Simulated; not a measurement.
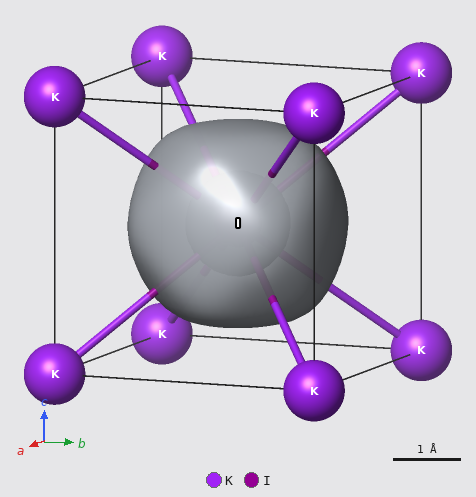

The picture shows: KI. Isosurface of the ELF at 0.6 (grey), seen slightly off an axis. Only the valence region is drawn (cores and ρ < 0.01 e/Å³ removed). Sticks mark near contacts.

Space group Pm-3m; a cell that goes back to a database of computed crystals (as listed there, or changed since), not necessarily the ambient phase; started from the CsCl-221 prototype, which need not be the ambient phase.

Theory: DFT, PBEsol, plane waves, PAW.

In a PAW calculation such maps are meaningful between the atoms, not at the nuclei.

Identify the bonds, lone pairs and shells in this picture.

The ELF exceeds this value in one region wrapped around I (its valence shell), counted in one cell of 2 atoms. Regions shared between cells count once.

Values along some short contacts:
K–I (3.66 Å): the ELF peaks at about 0.80 in the valence shell of I, 1.3 Å from its nucleus, and drops to about 0 between the two atoms; a closed-shell, largely ionic contact.

Does the calculation make it a metal, or give it a gap?

It is gapped, with a Kohn–Sham gap of 3.3 eV on the k-point mesh, an upper bound to the gap of this method.

Cost: the PBEsol relaxation behind this (2 atoms in its input) took 3 s (wall time) on 2 threads of AMD EPYC 7R13 (Zen 3), with a peak memory of 0.5 GiB. Command: `dft run input.yaml --threads 2 --pin off --max-ram 18432MiB --backend cpu --events-out ev --progress --plain --runs-dir out`. The host was shared, so the time is rough. The program was a development build.
